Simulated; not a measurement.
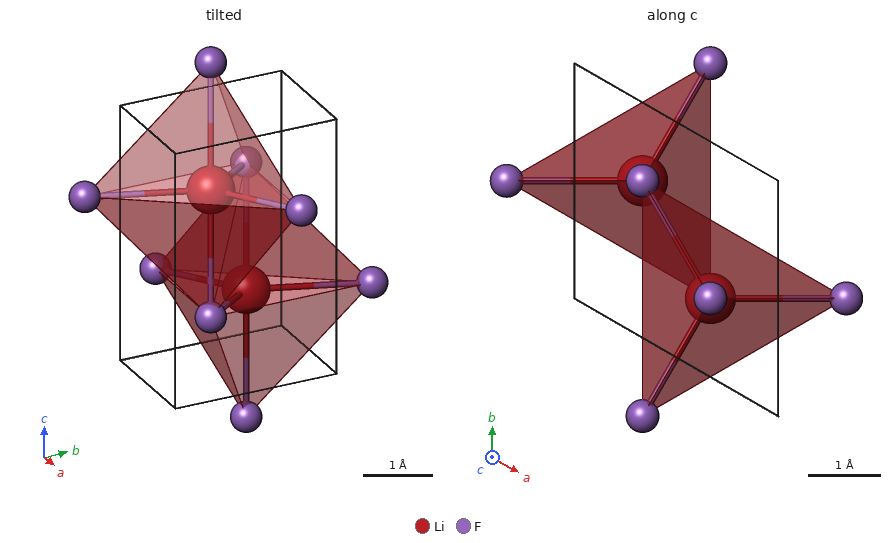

A polyhedral rendering, viewed slightly off an axis and along the c axis. One conventional unit cell is framed, with atoms on its boundary repeated. A few atoms beyond the faces are included.

LiF, space group P6_3/mmc (No. 194), a = 3.280 Å, b = 3.280 Å, c = 3.804 Å, α = 90.00°, β = 90.00°, γ = 120.00°. Its origin is a structure type filled with these elements by a generator (whether the compound takes this form wasn't checked). The cell was then strained or its atoms displaced on purpose. An electronic-structure calculation with the program was run on it.

This one geometry was computed with an electronic-structure code (DFT, plane waves, PAW) at three levels of theory: HSE06, r2SCAN and PBE. It was relaxed with r2SCAN and then strained.

> Which level gives the highest pressure at this volume, and what does that say about its equilibrium volume?

Highest: PBE (7.7 GPa), which points to the largest equilibrium volume. Lowest, with the smallest volume: r2SCAN (4.0 GPa). Levels within 0.5 GPa of each other can't be told apart.

> How does the band gap change with the level of theory?

PBE: a gap of 8.15 eV, indirect, though the smallest direct gap is only 6 meV larger; r2SCAN: a gap of 8.85 eV, direct; HSE06: a gap of 10.33 eV, indirect.

> Collect the results in a table.

| level | cutoff (eV) | k-mesh of the run's cell | gap (eV) | pressure (GPa) |
| --- | --- | --- | --- | --- |
| HSE06 | 420 | 6×6×4 | 10.33 | 5.0 |
| r2SCAN | 500 | 12×12×6 | 8.85 | 4.0 |
| PBE | 420 | 12×12×6 | 8.15 | 7.7 |

Gaps are taken on the k-mesh, the band path or extra points of each run.

Wall time of the runs with 4 atoms in the input: PBE single point, 0.68 s; r2SCAN single point, 1.2 s; HSE06 single point, 8.4 s. They ran on 4 threads (processor not recorded). Launch command: `dft run input.yaml --threads 4 --pin off --max-ram 3686MiB --backend cpu --events-out ev --progress --plain --runs-dir out`. This isn't a like-for-like benchmark. The program was a development build.
